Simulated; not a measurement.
Input of the run:

```
crystal:
  lattice:
    - [0.0, 3.2401294707, 3.2401294707]
    - [3.2401294707, 0.0, 3.2401294707]
    - [3.2401294707, 3.2401294707, 0.0]
  atoms:
    - { symbol: Sn, position: [0.0, 0.0, 0.0] }
    - { symbol: S, position: [0.25, 0.25, 0.25] }
kpoints:
  mp_grid: { grid: [8, 8, 8] }
  band_path:
    path:
      - [[0.0, 0.0, 0.0], [-0.5, -0.5, 1.855647761338e-33], [-0.375, -0.375, 0.25]]
      - [[-0.375, -9.241277842792e-17, 0.375], [0.0, 0.0, 0.0], [-7.184931830696e-18, -7.184931830696e-18, 0.5], [-0.5, -0.25, 0.25], [-0.5, -0.5, 1.855647761338e-33]]
    npoints: 10
hamiltonian:
  xc: pbe
scf:
  occupations: { method: fermi_dirac, width: 0.02 }
  n_extra_bands: 4
output:
  forces: true
  stress: true
  eigenvalues: true
```

Run as:
```bash
dft run input.yaml --threads 2 --pin off --max-ram 2211MiB --backend cpu --events-out ev --progress --plain --runs-dir out
```

Predict the main features of the band structure. The path is Γ–X–U|K–Γ–L–W–X.

A semiconductor. The gap along this path is 0.10 eV and indirect, from the valence-band top at W to the conduction-band bottom at X; the smallest direct gap is 0.70 eV, at X. It is not wide against the smearing used. The top valence level at W is a single band, not degenerate (spin aside). The top valence band spans 2.5 eV and the lowest conduction band 2.4 eV. The direct gaps are 4.26 eV at Γ, 4.56 eV at L and 0.70 eV at X.

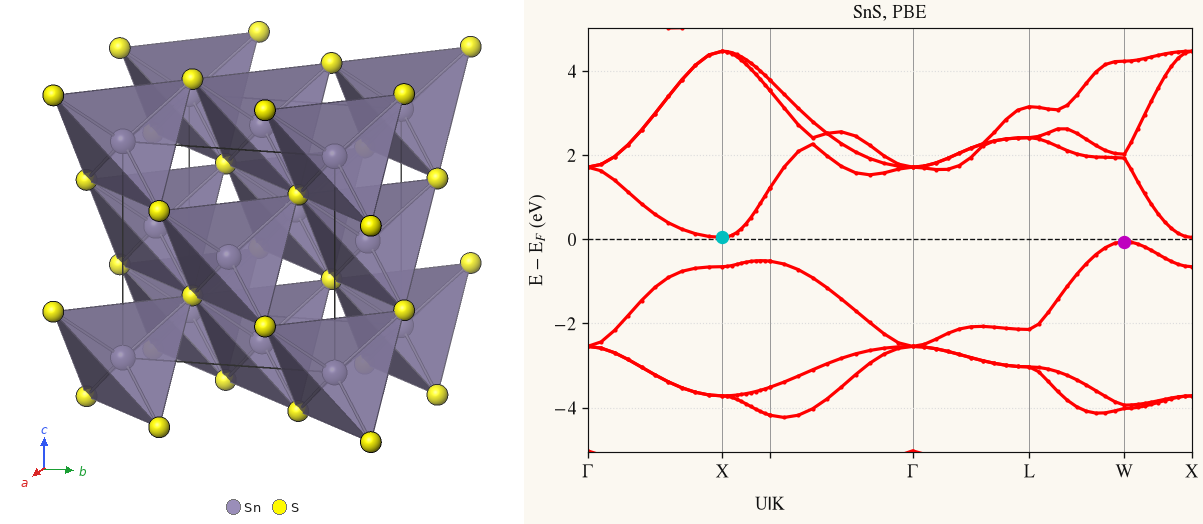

Band structure, beside the structure. Energies are counted from the Fermi level.

The PBE band structure behind this (2 atoms in its input) took 2.6 s of wall time on 2 threads of Arm Neoverse V2, with a peak memory of 0.34 GiB. The host was shared with other jobs. The program was a development build.
